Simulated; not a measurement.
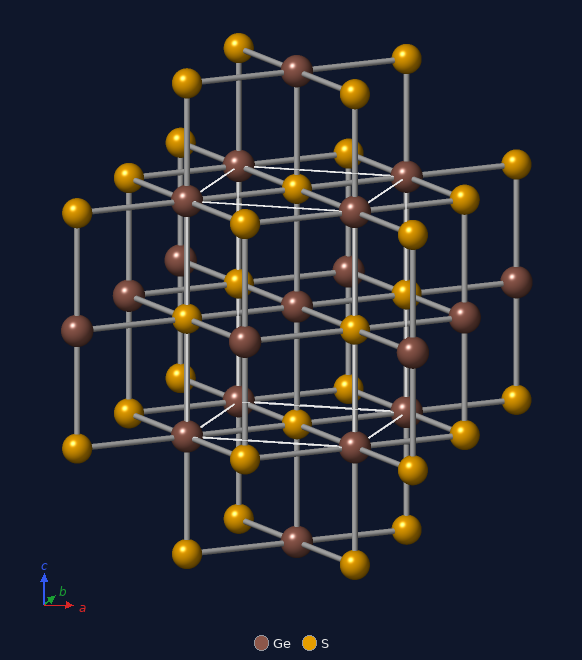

A ball-and-stick rendering, viewed slightly off an axis. The parallelepiped is the conventional unit cell. The first bonded neighbours in the surrounding cells are also shown.

GeS, space group I4/mmm (No. 139), a = 3.814 Å, b = 3.814 Å, c = 5.226 Å, α = 90.00°, β = 90.00°, γ = 90.00°. Its origin is a structure type filled with these elements by a generator (whether the compound takes this form wasn't checked). The cell was then strained or its atoms displaced on purpose. It was run through an electronic-structure code as a DFT input.

This one geometry was computed with an electronic-structure code (DFT, plane waves, PAW) at three levels of theory: HSE06, PBE and r2SCAN. It was relaxed with r2SCAN and then strained.

> Which level gives the highest pressure at this volume, and what does that say about its equilibrium volume?

Highest: PBE (4.0 GPa), which points to the largest equilibrium volume. Lowest, with the smallest volume: HSE06 (2.2 GPa) and r2SCAN (2.5 GPa). Levels within 0.5 GPa of each other can't be told apart.

> How does the band gap change with the level of theory?

r2SCAN: a gap of 0.13 eV, indirect; PBE: a gap of 0.14 eV, indirect; HSE06: a gap of 0.15 eV, indirect.

> Collect the results in a table.

| level | cutoff (eV) | k-mesh of the run's cell | gap (eV) | pressure (GPa) |
| --- | --- | --- | --- | --- |
| HSE06 | 420 | 6×6×6 | 0.15 | 2.2 |
| PBE | 420 | 8×8×8 | 0.14 | 4.0 |
| r2SCAN | 500 | 8×8×8 | 0.13 | 2.5 |

Gaps are taken on the k-mesh, the band path or extra points of each run.

Wall times with 2 atoms in the input: PBE single point, 0.78 s; r2SCAN single point, 1.5 s; HSE06 single point, 20 s. They ran on 4 threads (processor not recorded). Each time covers all that its run computed. The program was a development build.
